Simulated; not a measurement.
In₇P₈Ga (16 atoms in the cell), run with an electronic-structure code.

```
crystal:
  lattice:
    - [11.650535, 0.000000, 0.000000]
    - [0.000000, 5.825267, 0.000000]
    - [0.000000, 0.000000, 5.825267]
  atoms:
    - { symbol: In, position: [0.006391, 0.009168, 0.008838] }
    - { symbol: In, position: [0.496157, 0.973448, 0.987812] }
    - { symbol: In, position: [0.247204, 0.520422, 0.997965] }
    - { symbol: In, position: [0.758471, 0.499628, 0.011037] }
    - { symbol: In, position: [0.256129, 0.001459, 0.493823] }
    - { symbol: In, position: [0.744198, 0.021869, 0.509805] }
    - { symbol: In, position: [0.001439, 0.492194, 0.513877] }
    - { symbol: P, position: [0.125896, 0.221676, 0.252918] }
    - { symbol: P, position: [0.614579, 0.271747, 0.244569] }
    - { symbol: P, position: [0.374815, 0.772455, 0.248655] }
    - { symbol: P, position: [0.866937, 0.755216, 0.256050] }
    - { symbol: P, position: [0.368053, 0.228328, 0.749555] }
    - { symbol: P, position: [0.864597, 0.250637, 0.741520] }
    - { symbol: P, position: [0.121641, 0.762695, 0.748950] }
    - { symbol: P, position: [0.631341, 0.759485, 0.748172] }
    - { symbol: Ga, position: [0.495557, 0.499984, 0.508520] }
kpoints:
  mp_grid: { grid: [1, 1, 1] }
hamiltonian:
  xc: pbesol
scf:
  occupations: { method: fermi_dirac, width: 0.01 }
  max_iter: 6
output:
  forces: true
  eigenvalues: true
  stress: true
```

Launched with:
```bash
dft run in.yaml --threads 7 --pin off --max-ram 13300MiB --runs-dir r --events-out ev --progress --plain
```

### What does the convergence history look like?

Not converged after 6 iterations. The residual is still falling at the last step (down to 1.4 × 10⁻⁵).

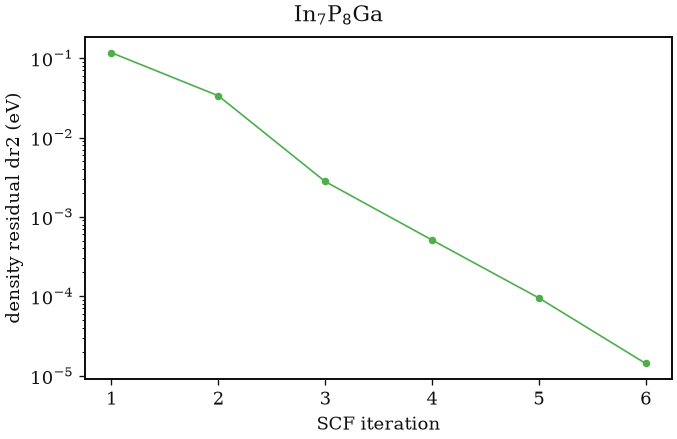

SCF iterations of a calculation: density residual dr2. The starting density is a sum of atomic densities corrected by a trained network.

Time and hardware: the PBEsol single point behind this (16 atoms in its input) lasted 0.7 s of wall time on 7 threads of Arm Neoverse V2. The host was shared, so the time is rough. The program was a development build.
